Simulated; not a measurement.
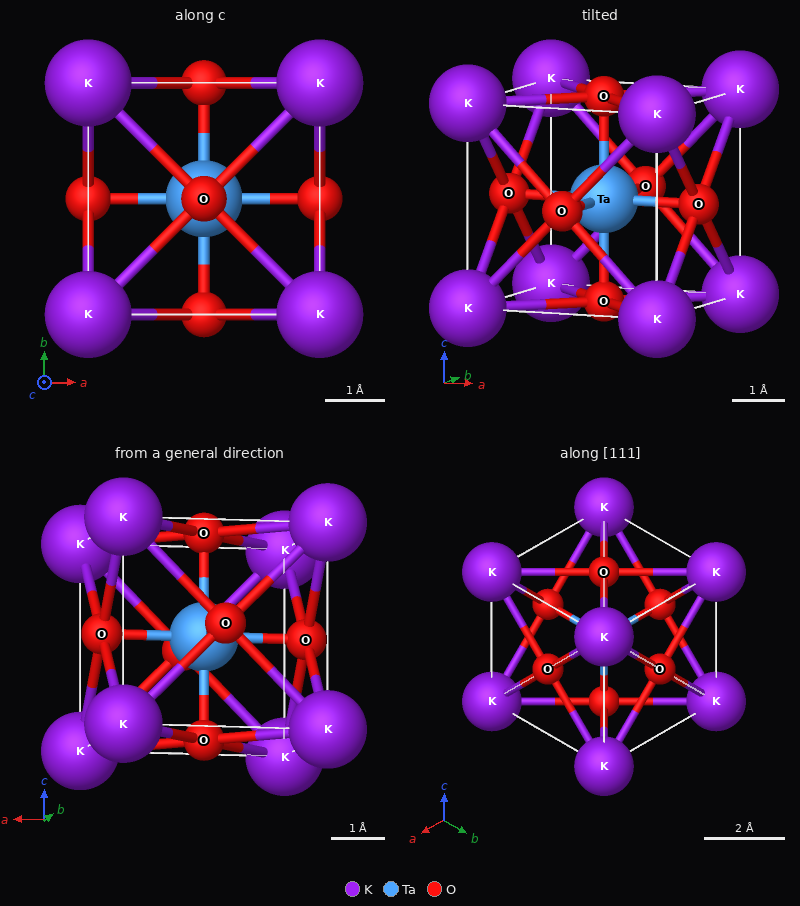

Structure drawing (ball-and-stick), viewed along the c axis, slightly off an axis, from a general direction and along [111]. The lines enclose the conventional unit cell; boundary atoms appear with their images.

The bonds drawn are K–O up to 3.50 Å, O–Ta up to 2.51 Å (cut-off distances).

Question: Read off the composition.

Answer: KTaO3. The cell holds 1 K, 1 Ta, 3 O, counting shared atoms by their share.

Question: Give the prototype.

Answer: Cubic perovskite.

Question: What is the topology of the bonding, in broad terms?

Answer: The bonds build a three-dimensional framework.

The initial geometry was a structure type known for this compound. The cell was then set to another volume. It was run through an electronic-structure code as a DFT input.

Timing: the r2SCAN single point behind this (5 atoms in its input) took 1.7 s of wall time on 4 threads of Arm Neoverse V1, with a peak memory of 0.47 GiB. The host was shared with other jobs. The program was a development build.
